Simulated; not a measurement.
## Electronic structure of K2SnO3 in real space

```
CELL_PARAMETERS angstrom
6.09122 0.00000 0.00000
-3.04561 5.27515 0.00000
0.00000 0.00000 3.75200
ATOMIC_POSITIONS crystal
K 0.33333 0.66667 0.00000
K 0.66667 0.33333 0.00000
Sn 0.00000 0.00000 0.00000
O 0.50000 0.00000 0.50000
O 0.50000 0.50000 0.50000
O 0.00000 0.50000 0.50000
```

Space group P6/mmm; a structure generated by program, which may or may not match a known phase.

Level of theory: DFT PBE, scalar-relativistic, plane waves, PAW.

Core electrons are frozen (PAW), and the valence fields are smoothed inside the atomic spheres.

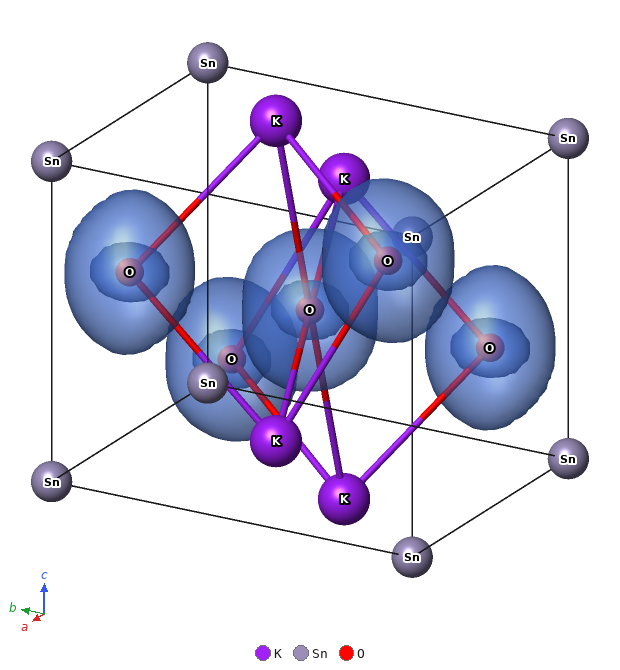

Figure 1. Isosurface of the ELF at 0.75 (blue), seen at an oblique angle. Only the valence region is drawn (cores and ρ < 0.01 e/Å³ removed). Sticks mark near contacts.

Where are the electrons localised?

At this value the surface marks out three regions wrapped around O (the valence shell of each), counted in one cell of 6 atoms. Any copies at cell faces, edges or corners count once. Profiles from the grid: K–O (2.57 Å): the ELF is about 0.05 at the midpoint (no localised pair shows between them). K–Sn (3.52 Å): the ELF is about 0.05 at the midpoint: no localised pair shows between them.

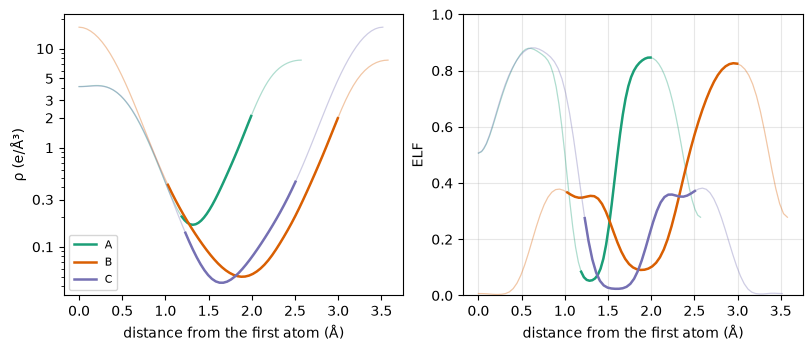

Figure 2. Valence pseudo-density and electron localisation function along straight lines between neighbouring atoms. Thin, pale parts lie inside the atomic spheres.

Which curve belongs to which contact (K–O, K–Sn and Sn–O)? The first atom named is at distance zero.

Curve A: K–O (2.57 Å): the density is about 0.17 e/Å³ at the midpoint; the ELF is about 0.05 at the midpoint; no shared electron pair shows on this line. Curve B: Sn–O (3.58 Å): ρ is about 0.05 e/Å³ halfway; the ELF is about 0.10 at the midpoint: no shared electron pair shows on this line. Curve C: K–Sn (3.52 Å): the density is about 0.05 e/Å³ at the midpoint; the ELF is about 0.05 at the midpoint; no localised pair shows between them.

Does the calculation make it a metal, or give it a gap?

It has no gap at the Fermi level at this level of theory.

Time and hardware: the PBE cell relaxation behind this (6 atoms in its input) took 83 s (wall time) on one thread of Intel Xeon at 2.7 GHz, with a peak memory of 0.5 GiB. Launch command: `dft run input.yaml --threads 1 --pin off --max-ram 2560MiB --backend cpu --events-out ev --progress --plain --runs-dir out`. The host was shared, and the program was a development build.
